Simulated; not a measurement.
```
CELL_PARAMETERS angstrom
2.44415 0.00000 2.44415
-2.44415 2.44415 0.00000
-9.77659 -9.77659 9.77659
ATOMIC_POSITIONS crystal
Cu 0.00000 0.00000 0.00000
Cu 0.66667 0.33333 0.33333
Cu 0.33333 0.66667 0.66667
O 0.33333 0.66667 0.29167
O 0.00000 0.00000 0.62500
O 0.66667 0.33333 0.95833
O 0.66667 0.33333 0.20833
O 0.33333 0.66667 0.54167
O 0.00000 0.00000 0.87500
Cu 0.33333 0.66667 0.16667
Cu 0.00000 0.00000 0.50000
Cu 0.66667 0.33333 0.83333
O 0.00000 0.00000 0.12500
O 0.66667 0.33333 0.45833
O 0.33333 0.66667 0.79167
O 0.33333 0.66667 0.04167
O 0.00000 0.00000 0.37500
O 0.66667 0.33333 0.70833
```

Space group Fm-3m (the run itself found R-3m); started from the fluorite prototype, which need not be the ambient phase; not relaxed (largest force 0.4 eV/Å); Hubbard U of 4 eV on Cu d only; the program warned that a starting moment wasn't kept; spin-polarised.

All numbers below come from DFT PBE+U, scalar-relativistic, plane waves, PAW.

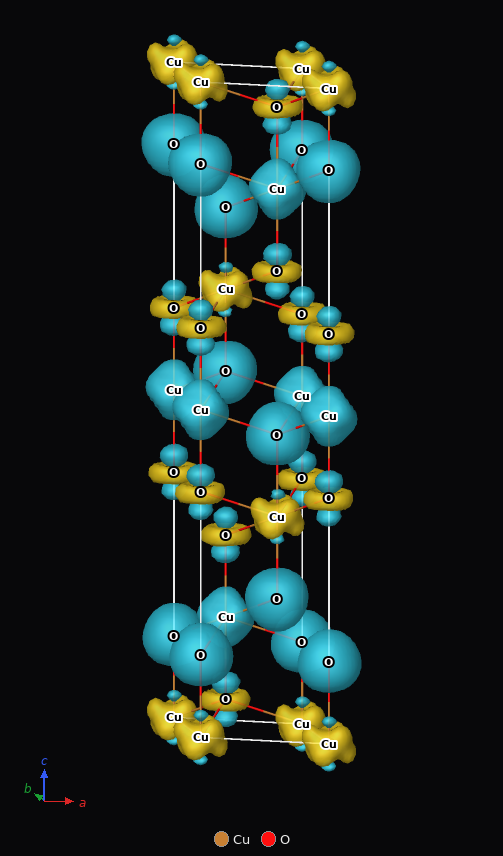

CuO$_{2}$. Isosurfaces of the spin density (up minus down) at +0.08 (yellow) and −0.08 e/Å³ (cyan), seen slightly off an axis. Sticks mark near contacts.

The density is the valence pseudo-density of a PAW calculation; it isn't the true density close to the nuclei.

Question: Which atoms carry the moments, and with what signs?

Answer: The largest spin moments sit on O: −0.9 μB (×6); Cu: −0.7 μB (×3) in one cell of 18 atoms, with smaller moments on other sites: Cu (up to +0.29 μB): parallel moments on the main sites in this solution. The cell of the calculation (6 atoms) carries 2.1 μB of net spin moment.

Run time: the PBE+U single point behind this (6 atoms in its input) took 6.8 min of wall time on one thread of Arm Neoverse V1, with a peak memory of 1.9 GiB. Launch command: `dft run input.yaml --threads 1 --pin off --max-ram 2560MiB --backend cpu --events-out ev --progress --plain --runs-dir out`. The host was shared with other jobs. The program was a development build.
